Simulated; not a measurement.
# Geometry relaxation, with input and output: CdS

- system: CdS (P6₃mc, 4 atoms in the cell)
- method: DFT, PBE, plane-wave PAW, default files, scalar-relativistic, frozen cores, no spin polarisation

Its volume is 0.98 times that of the source entry. It belongs to a series of runs on one base structure; here: volume scaled by 0.98, ions relaxed.

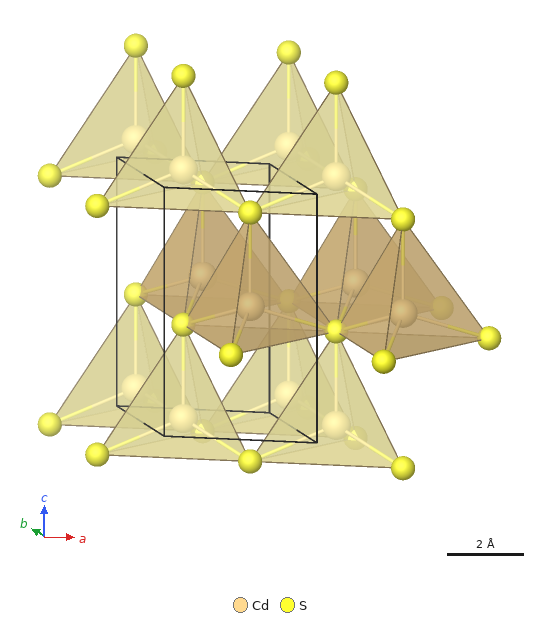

The structure as given in the input (polyhedral view of the cell of the calculation, repeated 2 × 2 × 1, seen slightly off an axis; polyhedra are completed across the faces of the cell).

## Summary

| quantity | value |
| --- | --- |
| outcome | converged |
| space group (tolerance 0.01 Å) | P6₃mc (186) |
| electrons treated | 52 |
| free energy | −18315.6056 eV |
| Fermi energy | 7.649 eV |
| gap on the k-point mesh | 1.25 eV |
| pressure | 3.39 GPa |
| final volume | 98.47 Å³ |
| field gradient V_zz (10²¹ V/m²) | Cd 0.28, Cd 0.28, S −0.0615, S −0.0615 |
| largest force (length of the vector) at the end, held atoms and coordinates included | under 0.001 eV/Å |
| final cell | a = 4.122 Å, b = 4.122 Å, c = 6.692 Å, α = 90.00°, β = 90.00°, γ = 120.00° |
| hardware | 1 thread of Intel Xeon @ 2.50GHz (Skylake/Cascade Lake), 189 GiB of memory available, shared host |
| wall time | 64 s |
| peak memory | 0.53 GiB |

## Remarks

Warnings of the run: the field gradients leave out spin–orbit coupling; the SCF threshold is looser than advised for the printed stress.

## The input
```yaml
crystal:
  lattice:
    - [4.1221468118, 0.0, 0.0]
    - [-2.0610734059, 3.5698838571, 0.0]
    - [0.0, 0.0, 6.6917838725]
  atoms:
    - { symbol: Cd, position: [0.3333333333, 0.6666666667, -0.0010297073] }
    - { symbol: Cd, position: [0.6666666667, 0.3333333333, 0.4989702927] }
    - { symbol: S, position: [0.3333333333, 0.6666666667, 0.3760297073] }
    - { symbol: S, position: [0.6666666667, 0.3333333333, 0.8760297073] }
kpoints:
  mp_grid: { grid: [12, 12, 7] }
scf:
  occupations: { method: fermi_dirac, width: 0.02 }
hamiltonian:
  xc: pbe
  pseudopotentials: { kind: paw, frozen_core: stored }
output:
  forces: true
  stress: true
  populations: true
  efg: { quadrupole_moments_barn: { S: -0.0694 } }
  write_density: true
  write_potential: true
  elf: true
  volumetric_format: npy
relax:
  f_tol: 0.02
  max_steps: 60
```

Run as:
```bash
dft run input.yaml --threads 1 --pin off --max-ram 3072MiB --backend cpu --events-out ev --progress --plain --runs-dir out
```

## Output
```
Warning: output.stress: scf.convergence.dr2_threshold = 1e-7 eV (the SCF's general default) is looser than the 4e-10 eV advised for a printed stress (1e-10 eV for each atom of the cell: 4). What an SCF threshold leaves in a stress goes as its square root, and in the free energy as the threshold itself, and one threshold admits the most on a small cell: of the crystals measured, under no hybrid functional and no lock of the moments, on runs that ended without the residual-converged pass, on stresses that held no estimate of that error, the worst erred by over 100 MPa in a component at 1e-7 eV an atom and by under 5 at 1e-10. Every solve of this run answers to scf.convergence.dr2_threshold, and the tensor of one is reported: a single SCF on the reported geometry and on this run's grids (its basis.xc_grid and basis.ecutrho_ratio typed), with scf.convergence.dr2_threshold at 4e-10 eV or tighter, prints it and tightens no other solve. Else set scf.convergence.dr2_threshold to 4e-10 eV or tighter. The threshold is an SCF's pass mark: one that does not reach it within its budget of iterations ends unconverged, or closes short of it on a stop that the run arms, and scf.convergence.dr2_threshold's page says what that costs each kind of run
Cd: output.efg is read without spin–orbit coupling, which moves field gradients at and beside such atoms by some per cent and up to a factor of two; PAW files take it under magnetization.noncollinear and magnetization.spin_orbit
Engine: dft, x86_64-unknown-linux-gnu
Pseudopotentials: kind: paw
Pseudopotential: Cd, paw, valence charge 20, recommended cutoff 420 eV (normal), Cd.paw
Pseudopotential: S, paw, valence charge 6, recommended cutoff 420 eV (normal), S.paw
Functional definition: PBE
  parameter kappa = 0.804
  parameter beta = 0.06672455060314922
  exchange = pbe_x(kappa = kappa, mu = beta*pi^2/3)
  correlation = pbe_c(beta = beta)
Crystal: 4 atoms, lattice volume = 98.474 Å³
Basis set: ecut = 420 eV, 1943 PW (Γ), exchange–correlation on 60×60×90 points (8 copies of the dense FFT grid, shifted against one another)
Bands: 32, of which v1, the nominal top of the filled ones, is band 26 counted from 1 (25 counted from 0)
Symmetry: 12 space group operations
Space group: P63mc (ITA 186), of the structure as read, at distance tolerance 4.6e-5 Å
k-points: 76 of 1008 (time reversal used)
Non-local potential: Cd, projectors of the file, l = 0: 3, l = 1: 2, l = 2: 2, l = 3: 1
Non-local potential: S, projectors of the file, l = 0: 2, l = 1: 2, l = 2: 2
PAW form: soft (Blöchl's): semilocal exchange-correlation on the pseudo side does not see the compensation charge
PAW one-centre angular grid: Cd, 590 points (default); XC on 64 Gauss nodes
PAW one-centre angular grid: S, 110 points (default); XC on 64 Gauss nodes
Initial density: superposition of atomic densities (neutral atoms: chi_scale 0, normalization atom), corrected by the library's trained network
Initial wavefunctions: pseudopotential atomic-orbital guess
Functional: x = pbe(κ = 0.804, μ = 0.2195149727645171), c = pbe(β = 0.06672455060314922)
SCF iter   1: F=—  HF=-18315.603940 eV  |F-HF|=—  |Δ(HF+E_count)|=         —  Δρ=6.29e-4  dr2=4.33e-4  ethr=1.77e-3  ⟨swp⟩=6.4  Hψ=10101  notcnv=0
preconditioner: auto → Resta (q_TF=auto, 2.453 Å⁻¹)  ε∞=4.7  [insulator: Δε(μ)=1.242 eV  Ē_g=11.713 eV  σ=0.020 eV  W_gap=1.00  n_scr=22 (ndim 8)  ℏωp=22.5 eV  f_vac=0.124  D(μ)=0.00/eV (n_scr^D=0)  ε∞_Penn≈4.7]
SCF iter   2: F=—  HF=-18315.605499 eV  |F-HF|=—  |Δ(HF+E_count)|=   1.56e-3  Δρ=3.05e-4  dr2=1.05e-4  ethr=8.32e-7  ⟨swp⟩=2.8  Hψ=5178  notcnv=0  defer=17
SCF iter   3: F=—  HF=-18315.605563 eV  |F-HF|=—  |Δ(HF+E_count)|=   6.36e-5  Δρ=1.18e-4  dr2=1.18e-5  ethr=2.03e-7  ⟨swp⟩=2.0  Hψ=3587  notcnv=0  defer=17
iter 4 did not close the SCF: its close was put off for the readings that it lacked (scf_convergence_deferred on its scf_iter line)
SCF iter   4: F=-18315.605591 eV  HF=-18315.605588 eV  |F-HF|=2.92e-6  |Δ(HF+E_count)|=   2.52e-5  Δρ=4.13e-5  dr2=1.60e-6  ethr=2.28e-8  ⟨swp⟩=2.0  Hψ=3671  notcnv=0  defer=17
iter 5 did not close the SCF: its close was put off for the readings that it lacked (scf_convergence_deferred on its scf_iter line)
SCF iter   5: F=-18315.605592 eV  HF=-18315.605592 eV  |F-HF|=1.45e-7  |Δ(HF+E_count)|=   3.22e-6  Δρ=9.42e-6  dr2=1.02e-7  ethr=3.08e-9  ⟨swp⟩=2.0  Hψ=3671  notcnv=0  defer=17
SCF iter   6: F=-18315.605592 eV  HF=-18315.605592 eV  |F-HF|=6.12e-9  |Δ(HF+E_count)|=   1.65e-7  Δρ=2.69e-6  dr2=9.55e-9  ethr=1.96e-10  ⟨swp⟩=5.8  Hψ=13840  notcnv=0
SCF 1 converged in 6 iterations: F = -18315.605592 eV  dr2 = 9.55e-9
  greatest PAW one-centre occupation: 1.000 electrons in one spin orbital (limit 2), on the Cd atom at site 1 (counted from 0), in its partial waves of l = 0
relax step   1: F+E_penalty+E_count = -18315.60559171 eV  Δ(F+E_penalty+E_count) = +0.000e0 eV  max|allowed force component| = 3.826e-5 eV/Å  Δτ_max = 0.0000 Å  (6 SCF iters, dr2 threshold 1.00e-5 eV, accepted)
Initial density: handed on by an earlier stage of this run
Initial wavefunctions: those handed on with the density
iter 1 solved again at ethr=1.73e-11 eV; its pass at ethr=3.10e-3 eV (dr2=8.97e-9 eV) is discarded
SCF iter   1: F=—  HF=-18315.605626 eV  |F-HF|=—  |Δ(HF+E_count)|=         —  Δρ=2.63e-6  dr2=9.00e-9  ethr=1.73e-11  ⟨swp⟩=1.0  Hψ=6797  notcnv=0  defer=124
preconditioner: auto → Resta (q_TF=auto, 2.453 Å⁻¹)  ε∞=4.7  [insulator: Δε(μ)=1.247 eV  Ē_g=11.706 eV  σ=0.020 eV  W_gap=1.00  n_scr=22 (ndim 8)  ℏωp=22.5 eV  f_vac=0.122  D(μ)=0.00/eV (n_scr^D=0)  ε∞_Penn≈4.7]
SCF iter   2: F=-18315.605592 eV  HF=-18315.605592 eV  |F-HF|=4.48e-9  |Δ(HF+E_count)|=   3.47e-5  Δρ=1.67e-6  dr2=3.60e-9  ethr=1.73e-11  ⟨swp⟩=7.0  Hψ=11608  notcnv=0
SCF 2 converged in 2 iterations: F = -18315.605592 eV  dr2 = 3.60e-9
relax step   2: F+E_penalty+E_count = -18315.60559171 eV  Δ(F+E_penalty+E_count) = -2.598e-9 eV  max|allowed force component| = 3.834e-5 eV/Å  Δτ_max = 0.0000 Å  (2 SCF iters, accepted)
NSCF: frozen V_eff on 76 k-points
the band table was solved once a step of the walk had ended and its energy, with any forces and stress, was formed, with the checks that follow a solve (10028 applications of the Hamiltonian). They found nothing against the state; the energy, forces and stress were not computed again (output.eigenvalues in the input reference)
SCF converged after 2 iterations
Free energy (F): -18315.605592 eV
Harris-Foulkes:  -18315.605592 eV  (|F-HF|=4.48e-9)
Internal energy: -18315.605592 eV  (E = F + TS)
E sigma→0 (E₀):  -18315.605592 eV
Fermi energy:    7.649046 eV
--- Per-component energies (eV) ---
  E_band       = -1008.622374
  E_kinetic    = 1224.508446
  E_local      = -8011.775324  (includes V_loc(G=0)·N_el)
  E_nonlocal   = 124.315197
  E_hartree    = 3681.766983
  E_xc         = -548.193429
  E_vxc        = -618.779778  (∫ρ·V_xc dr)
  E_paw        = -9367.515487  (= ΣΔE_a)
  E_vpaw       = -1090.427214  (= ΣTr[D̂ρ^β])
  E_aug_tail   = 0.000031  (compensation charges beyond the density's cutoff)
  E_ewald      = -5418.712008
  E_smearing   = -0.000000  (= −TS)
  E_closure    = 0.000000  (closes the sum)
  Σ components = -18315.605592   (vs F -18315.605592, Δ=0.00e0)
--- Forces (eV/Å), atoms counted from 1 ---
  atom   1  Cd    -0.00000000    -0.00000000    -0.00003751
  atom   2  Cd    -0.00000000     0.00000000    -0.00003751
  atom   3  S      0.00000000    -0.00000000     0.00003917
  atom   4  S      0.00000000     0.00000000     0.00003917
  max |Σ_I F_I| component: 3.33e-6 eV/Å
--- Stress (GPa, compression-positive) ---
        3.345385       0.000000      -0.000000
        0.000000       3.345385       0.000000
       -0.000000       0.000000       3.477250
  P = ⅓ Tr σ = 3.3893 GPa (33.893 kbar)
--- PAW observables at the nuclei: V_zz in 10²¹ V/m², potentials from the cell's mean, atoms counted from 1 ---
  atom   1  Cd V_zz =    +0.283623   η = 0.0000   by run symmetry: allowed
            electrostatic potential = -7704.274704 V   contact ρ = none
  atom   2  Cd V_zz =    +0.283623   η = 0.0000   by run symmetry: allowed
            electrostatic potential = -7704.274704 V   contact ρ = none
  atom   3  S  V_zz =    -0.061473   η = 0.0000   by run symmetry: allowed   C_q = +0.1032 MHz
            electrostatic potential = -1633.759162 V   contact ρ = none
  atom   4  S  V_zz =    -0.061473   η = 0.0000   by run symmetry: allowed   C_q = +0.1032 MHz
            electrostatic potential = -1633.759162 V   contact ρ = none
--- Band table (eV; the first three rows and the last of 76) ---
  k-point 0: bands = ["-94.2900", "-94.2900", "-55.3635", "-55.3633", "-55.3633", "-55.3631", "-55.3631", "-55.3628", "-5.3999", "-4.9569", "-0.7101", "-0.7052", "-0.7052", "-0.6185", "-0.6185", "-0.2757", "-0.2757", "-0.1804", "-0.1804", "0.1729", "2.5953", "6.2414", "6.2414", "6.9731", "7.0136", "7.0136", "8.2607", "9.8116", "13.4706", "13.4706", "13.7966", "14.5760"]
  k-point 1: bands = ["-94.2900", "-94.2900", "-55.3634", "-55.3633", "-55.3633", "-55.3632", "-55.3632", "-55.3628", "-5.3775", "-4.9778", "-0.7022", "-0.7022", "-0.6961", "-0.6241", "-0.6241", "-0.2698", "-0.2698", "-0.1840", "-0.1840", "0.0610", "2.8232", "6.2773", "6.2773", "6.5443", "6.9727", "6.9727", "8.6607", "9.8405", "13.4902", "13.4902", "13.5921", "14.4689"]
  k-point 2: bands = ["-94.2900", "-94.2900", "-55.3633", "-55.3632", "-55.3632", "-55.3632", "-55.3632", "-55.3629", "-5.3146", "-5.0372", "-0.6931", "-0.6931", "-0.6483", "-0.6392", "-0.6392", "-0.2540", "-0.2540", "-0.1945", "-0.1945", "-0.1715", "3.3922", "5.7777", "6.3788", "6.3788", "6.8596", "6.8596", "9.2982", "9.9089", "13.2246", "13.5629", "13.5629", "13.9813"]
  k-point 75: bands = ["-94.2900", "-94.2900", "-55.3636", "-55.3636", "-55.3635", "-55.3635", "-55.3630", "-55.3630", "-4.8559", "-4.8559", "-0.5288", "-0.5138", "-0.5138", "-0.4674", "-0.2710", "-0.2710", "-0.2619", "-0.2544", "0.3280", "0.3280", "2.9609", "2.9609", "4.3847", "4.7058", "5.8460", "5.8460", "11.4898", "11.4898", "12.8144", "13.4234", "13.5257", "13.5257"]
--- Relaxed structure (2 steps of the walk, 2 accepted, 0 SCFs on fresh bases) ---
  F+E_penalty+E_count = -18315.60559171 eV   max|allowed force component| = 3.834e-5 eV/Å
  atoms:
    - { symbol: Cd, position: [0.3333333333333332, 0.6666666666666664, -0.0010297072999999998] }
    - { symbol: Cd, position: [0.6666666666666666, 0.3333333333333332, 0.49897029269999993] }
    - { symbol: S, position: [0.3333333333333332, 0.6666666666666664, 0.37602970729999996] }
    - { symbol: S, position: [0.6666666666666666, 0.3333333333333332, 0.8760297072999998] }
--- Löwdin populations: 4 sites ---
  site symbol       q [e]
     0     Cd     18.7221
     1     Cd     18.7221
     2      S      7.0836
     3      S      7.0836
  spilling = 0.007474 (of n_electrons = 52.000000)
```

## File populations.tsv
```
# site	symbol	l	j	q
# orbitals = lowdin
# n_electrons = 52.000000
# spilling = 0.007474
0	Cd	0_4S	-	1.996671
0	Cd	0_5S	-	0.749289
0	Cd	1_4P	-	5.999129
0	Cd	2_4D	-	9.977027
1	Cd	0_4S	-	1.996671
1	Cd	0_5S	-	0.749289
1	Cd	1_4P	-	5.999129
1	Cd	2_4D	-	9.977027
2	S	0_3S	-	1.873433
2	S	1_3P	-	5.210136
3	S	0_3S	-	1.873433
3	S	1_3P	-	5.210136
```

## File rho_z.tsv
```
# z_ang	rho[e/angstrom^3]
# format = dft-planar-average/11
# lattice	4.122146812	0.000000000	0.000000000
# lattice	-2.061073406	3.569883857	0.000000000
# lattice	0.000000000	0.000000000	6.691783873
# sites	4
# site	48	0.000000000	2.379922571	-0.006890579
# site	48	2.061073406	1.189961286	3.339001358
# site	16	0.000000000	2.379922571	2.516309531
# site	16	2.061073406	1.189961286	5.862201467
0.000000	1.528884e0
0.148706	1.359242e0
0.297413	1.026121e0
0.446119	6.615263e-1
0.594825	3.740586e-1
0.743532	2.007764e-1
0.892238	1.179752e-1
1.040944	8.509949e-2
1.189650	7.659474e-2
1.338357	8.281959e-2
1.487063	1.010686e-1
1.635769	1.312189e-1
1.784476	1.719116e-1
1.933182	2.174248e-1
2.081888	2.593481e-1
2.230595	2.946229e-1
2.379301	3.331625e-1
2.528007	3.999349e-1
2.676714	5.314469e-1
2.825420	7.562012e-1
2.974126	1.059110e0
3.122832	1.357882e0
3.271539	1.526376e0
3.420245	1.471281e0
3.568951	1.205278e0
3.717658	8.395579e-1
3.866364	5.040224e-1
4.015070	2.736636e-1
4.163777	1.507397e-1
4.312483	9.737900e-2
4.461189	7.865095e-2
4.609896	7.812998e-2
4.758602	9.047140e-2
4.907308	1.146615e-1
5.056014	1.504894e-1
5.204721	1.945976e-1
5.353427	2.392696e-1
5.502133	2.775461e-1
5.650840	3.122775e-1
5.799546	3.608900e-1
5.948252	4.552467e-1
6.096959	6.316603e-1
6.245665	9.014297e-1
6.394371	1.216569e0
6.543078	1.466119e0
```

## File v_z.tsv
```
# z_ang	v_es[eV]	v_tot[eV]
# format = dft-planar-average/11
# xc	pbe
# density_cutoff_ev	1680
# datasets	Cd=:simpson_from_first_knot:soft	S=:simpson_from_first_knot:soft
# lattice	4.122146812	0.000000000	0.000000000
# lattice	-2.061073406	3.569883857	0.000000000
# lattice	0.000000000	0.000000000	6.691783873
# sites	4
# site	48	0.000000000	2.379922571	-0.006890579
# site	48	2.061073406	1.189961286	3.339001358
# site	16	0.000000000	2.379922571	2.516309531
# site	16	2.061073406	1.189961286	5.862201467
0.000000	2.603941e0	-9.107897e0
0.148706	3.532604e0	-7.558354e0
0.297413	4.462398e0	-5.802642e0
0.446119	5.477765e0	-3.828491e0
0.594825	6.602322e0	-1.687158e0
0.743532	7.846345e0	5.657225e-1
0.892238	9.096006e0	2.693263e0
1.040944	1.009612e1	4.192613e0
1.189650	1.067347e1	4.690720e0
1.338357	1.090231e1	4.800842e0
1.487063	1.079684e1	4.436592e0
1.635769	1.026113e1	3.323670e0
1.784476	9.110926e0	1.485638e0
1.933182	7.443289e0	-8.725378e-1
2.081888	5.735368e0	-3.272895e0
2.230595	4.334985e0	-5.431669e0
2.379301	3.091570e0	-7.434424e0
2.528007	1.862682e0	-9.326937e0
2.676714	8.307022e-1	-1.084771e1
2.825420	2.429365e-1	-1.171529e1
2.974126	3.176391e-1	-1.177776e1
3.122832	1.052948e0	-1.106910e1
3.271539	2.095681e0	-9.827197e0
3.420245	3.078518e0	-8.352053e0
3.568951	3.988589e0	-6.712222e0
3.717658	4.958648e0	-4.836525e0
3.866364	6.023763e0	-2.780402e0
4.015070	7.213100e0	-5.614311e-1
4.163777	8.483573e0	1.664128e0
4.312483	9.645221e0	3.569659e0
4.461189	1.043531e1	4.536430e0
4.609896	1.082720e1	4.771018e0
4.758602	1.089466e1	4.711027e0
4.907308	1.059453e1	3.969904e0
5.056014	9.768689e0	2.494307e0
5.204721	8.316504e0	3.406435e-1
5.353427	6.561924e0	-2.092311e0
5.502133	4.996385e0	-4.385720e0
5.650840	3.711800e0	-6.439614e0
5.799546	2.468153e0	-8.408232e0
5.948252	1.306556e0	-1.015215e1
6.096959	4.657335e-1	-1.137793e1
6.245665	1.892206e-1	-1.184845e1
6.394371	6.179976e-1	-1.151075e1
6.543078	1.565183e0	-1.049265e1
```

## Trajectory as extended XYZ (Å, eV, eV/Å), 2 frames, from step=1 to step=2
```
4
Lattice="4.1221 0.0000 0.0000 -2.0611 3.5699 0.0000 0.0000 0.0000 6.6918" Properties=species:S:1:pos:R:3:forces:R:3 step=1 energy=-18315.60559
Cd    0.0000    2.3799   -0.0069    0.0000   0.0000   0.0000
Cd    2.0611    1.1900    3.3390    0.0000   0.0000   0.0000
S     0.0000    2.3799    2.5163    0.0000   0.0000   0.0000
S     2.0611    1.1900    5.8622    0.0000   0.0000   0.0000
4
Lattice="4.1221 0.0000 0.0000 -2.0611 3.5699 0.0000 0.0000 0.0000 6.6918" Properties=species:S:1:pos:R:3:forces:R:3 step=2 energy=-18315.60559
Cd    0.0000    2.3799   -0.0069    0.0000   0.0000   0.0000
Cd    2.0611    1.1900    3.3390    0.0000   0.0000   0.0000
S     0.0000    2.3799    2.5163    0.0000   0.0000   0.0000
S     2.0611    1.1900    5.8622    0.0000   0.0000   0.0000
```

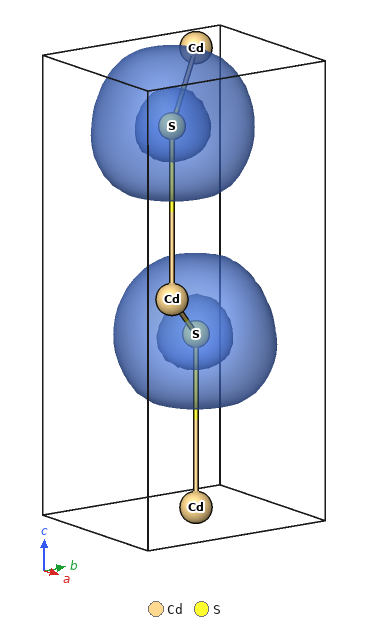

Isosurface of the ELF at 0.7 (blue), seen slightly off an axis. Only the valence region is drawn (cores and ρ < 0.01 e/Å³ removed). Sticks mark near contacts. The outline is the cell set on symmetry axes. Values along some short contacts: Cd–S (2.52 Å): the ELF is about 0.30 at the midpoint. The plotted fields are those of the smooth pseudo-waves, so they aren't physical inside the PAW spheres.

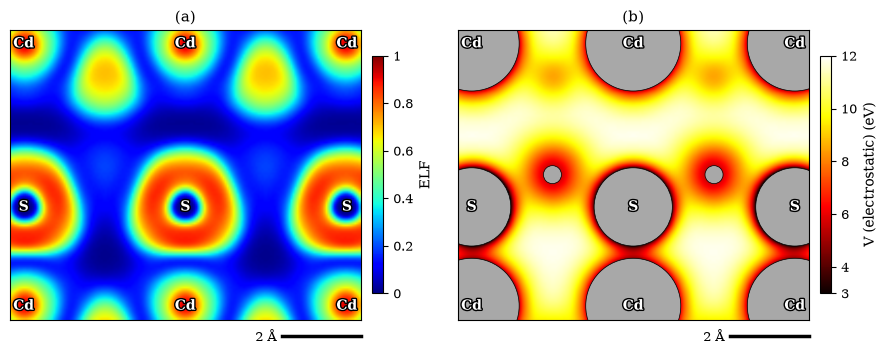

(a) ELF; (b) electrostatic potential energy of an electron on the (100) plane of the conventional cell. Grey discs, where drawn, cover atomic cores. Atoms in the plane: Cd and S. Cd–S (2.52 Å): the ELF is about 0.35 at the midpoint. The strong features right at Cd lie inside the PAW spheres (semicore, d or f shells) and say nothing about bonding. Outside the cores the potential energy rises away from the atoms and is highest about 2.3 Å from the nearest atoms; outside the discs it spans about 9 eV, and its zero is arbitrary.

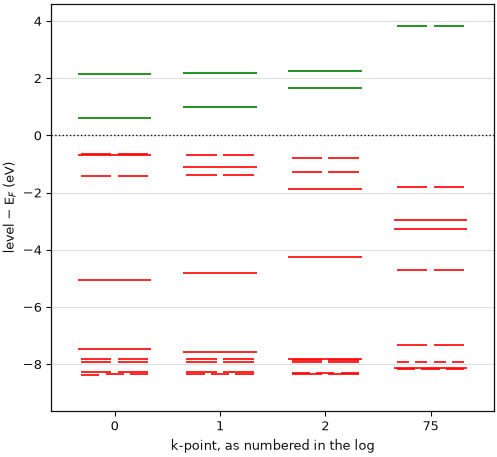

Kohn–Sham levels near the Fermi level (dotted) at the few k-points that the log prints; levels within 0.02 eV of each other stand side by side. Among these points the highest filled and lowest empty levels are 1.25 eV apart, which is the gap on the mesh.
